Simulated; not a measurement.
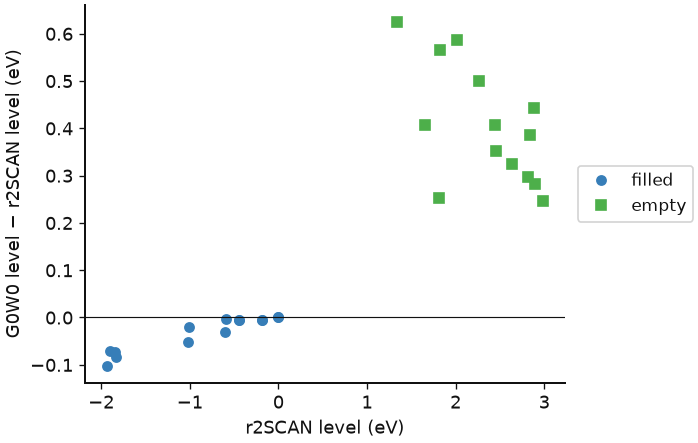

Change of each level from r2SCAN to G0W0 against its r2SCAN energy, both sets counted from their own valence top.

System: AlGaAs₂ (ordered alloy on zincblende lattice), space group R3m (No. 160), 4 atoms in the primitive cell, relaxed with r2SCAN; a = 4.013 Å, c = 19.637 Å (hexagonal axes). Starting point: r2SCAN, built-in PAW set, no spin polarisation, no spin-orbit coupling, 4×4×4 k mesh, 500 eV cutoff, fixed occupations. Many-body step: G0W0 with empty bands 148, screening cutoff 80 eV and frequency treatment contour deformation.

### What does G0W0 do to the gap?

Over the k points that were corrected, the smallest gap goes from 1.34 eV in r2SCAN (direct at Γ) to 1.96 eV in G0W0 (direct at Γ), a change of +0.62 eV (+47 %).

### Is the valence band stretched or squeezed?

Down to 1.9 eV under the top, the filled levels drop by about 0.05 eV more for each eV of depth, so the valence band is stretched by about 5 %.

### Is the correction a rigid shift of the empty levels?

Counted from the valence top, the lowest empty level moves by +0.62 eV at Γ, +0.59 eV at Z and +0.41 eV at F; over the 7 points that were corrected the shifts run from +0.32 to +0.62 eV: a spread of 0.30 eV on a mean of 0.48 eV, so one scissor shift doesn't describe this level. Only two empty levels a point were corrected, so a higher one could drop under them. The top filled level also moves against the valence top, by −0.08 eV at L.

| k point | r2SCAN direct gap (eV) | G0W0 direct gap (eV) |
| --- | --- | --- |
| Γ | 1.34 | 1.96 |
| Z | 2.47 | 3.06 |
| F | 2.66 | 3.09 |

The k mesh is coarse (spacing up to 0.46 Å⁻¹), so the values aren't converged. The filled d shell of Ga makes such GW gaps lie low. Spin-orbit coupling is left out, which matters for As. The PAW data sets were made with another functional. The cell was built by a generator and needn't be a form met in nature. Bands, cutoffs and mesh are finite, so these values aren't at the basis limit.

Time and hardware: the run behind this (4 atoms in its input) took 3 min of wall time on 2 threads of Arm Neoverse V1, with a peak memory of 1 GiB. Command: `dft run input.yaml --threads 2 --pin off --max-ram 3686MiB --backend cpu --events-out ev --progress --plain --runs-dir out`. The host was shared, and the program was a development build.
